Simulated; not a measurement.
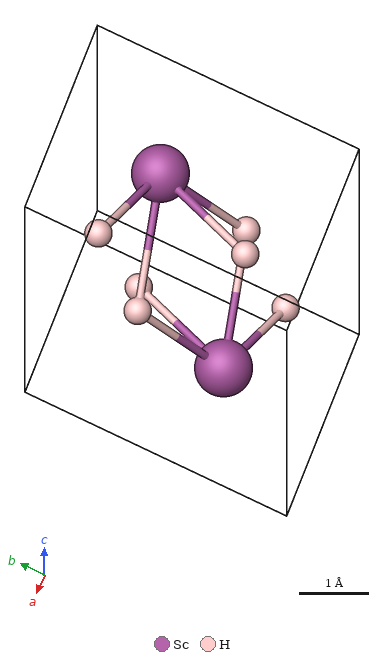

Lattice vibrations of a crystal of ScH3 (a generated structure), space group P6₃/m (No. 176), at the zone centre. The picture is a ball-and-stick view of the cell of the calculation, seen from a free direction.

All numbers below come from DFT PBE, scalar-relativistic, plane waves, PAW. Settings: plane-wave cutoff 420 eV; k-point mesh 6 × 6 × 8; occupations fixed; no spin polarisation.

Frequencies are those without the non-analytic (LO–TO) term.

> List the optical modes.

The calculation's cell holds 8 atoms, so there are 21 optical modes, in 14 levels. The optical modes span 2B_g + 3E₂g + 2B_u + 2E₁u + 2A_g + A_u + E₂u + E₁g. No level is unstable.

```
level  symmetry  frequency (cm⁻¹)         activity
    1       B_g               250           silent
    2       E₂g               285     Raman-active
    3       B_u               592           silent
    4       E₂g               821     Raman-active
    5       E₁u               836  infrared-active
    6       A_g               845     Raman-active
    7       A_u               993  infrared-active
    8       E₂u              1019           silent
    9       B_g              1096           silent
   10       E₁u              1124  infrared-active
   11       E₁g              1143     Raman-active
   12       E₂g              1202     Raman-active
   13       A_g              1266     Raman-active
   14       B_u              1351           silent
```

The displacement patterns (one member of each degenerate set), 6 of the levels:

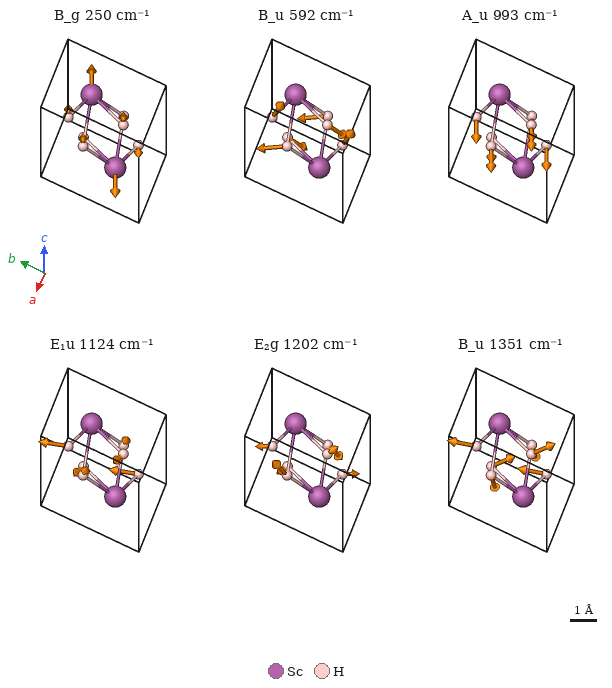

The PBE phonon run behind this needed 8.2 min of wall time on one thread of Arm Neoverse V2, with a peak memory of 1.1 GiB. Command: `dft run input.yaml --threads 1 --pin off --max-ram 2048MiB --backend cpu --events-out ev --progress --plain --runs-dir out`. The host was shared, and the program was a development build.
